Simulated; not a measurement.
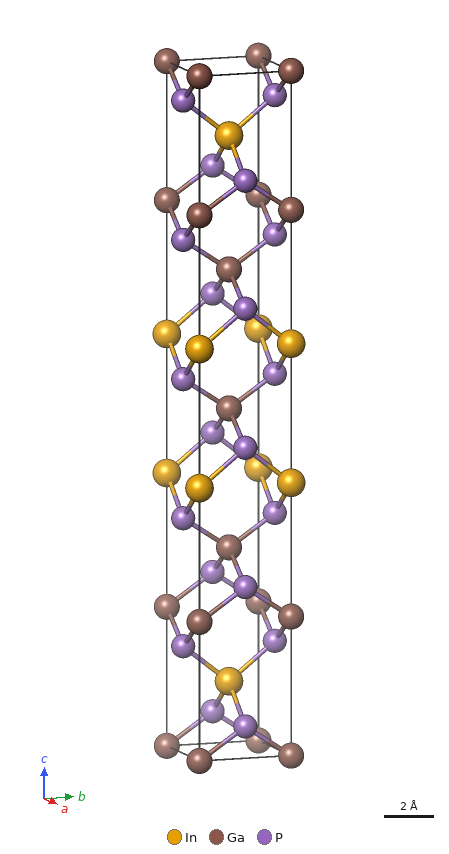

A ball-and-stick rendering, viewed slightly off an axis. The frame is the conventional unit cell; atoms at its boundary are shown with their periodic copies. Cell: a = 4.01 Å, b = 4.01 Å, c = 28.61 Å, α = 90.00°, β = 90.00°, γ = 90.00°.

The cell started as a structure type filled with these elements by a generator (whether the compound takes this form wasn't checked). Earlier steps of the study, as a rule a relaxation of our own, may have changed the cell and positions, so they can lie some per cent off the listed ones. The program was used for an electronic-structure calculation on it.

Question: Describe the arrangement of the atoms.

Answer: The material is In2Ga3P5. It takes space group I-4m2 (No. 119) on a body-centred tetragonal lattice. It has 20 atoms to the cell (4 In, 6 Ga, 10 P). Each In atom has four P in a distorted tetrahedral arrangement at about 2.5 Å around it. Ga bonds to four P in a tetrahedral arrangement at about 2.4 Å. P takes three kinds of site: 4f with two In and two Ga in a tetrahedral arrangement (about 2.5 Å to In, 2.4 Å to Ga); 4f with two In and two Ga in a tetrahedral arrangement (about 2.5 Å to In, 2.4 Å to Ga); 2c with four Ga in a tetrahedral arrangement at about 2.4 Å. The bonds build a three-dimensional framework.

Method used: DFT PBE, scalar-relativistic, plane waves, PAW. It ran with a kinetic-energy cutoff of 420 eV, k-points about 0.22 Å⁻¹ apart, Gaussian smearing of 0.02 eV, no spin polarisation.

Question: What is the band gap, if any?

Answer: A semiconductor at this level, with a gap of 0.89 eV, direct.

Question: What charge does Bader's analysis assign to each element?

Answer: In +0.87 e; Ga +0.84 e; P -0.86 to -0.83 e.

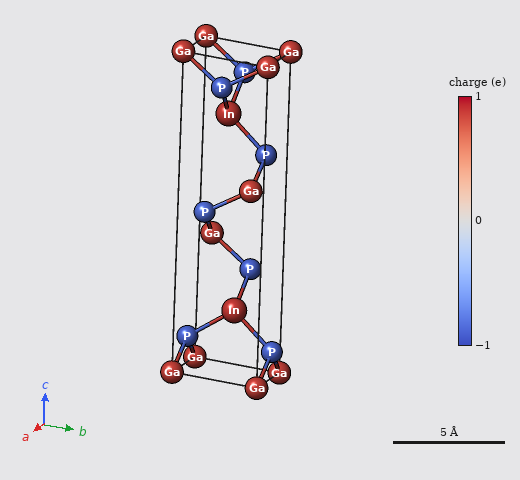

The atoms coloured by those charges. The run's cell of 10 atoms is drawn in a reduced setting, so axes and origin can differ from the first picture.

Question: Is the structure relaxed at this level of theory?

Answer: Yes. All forces vanish to within 0.01 eV/Å. The pressure is 0.0 GPa, close to zero.

Time and hardware: the PBE single point behind this (10 atoms in its input) took 5.3 min of wall time on 4 threads of Arm Neoverse V2, with a peak memory of 2.8 GiB. Launch command: `dft run input.yaml --threads 4 --pin off --max-ram 8192MiB --backend cpu --events-out ev --progress --plain --runs-dir out`. The host was shared with other jobs. The program was a development build.
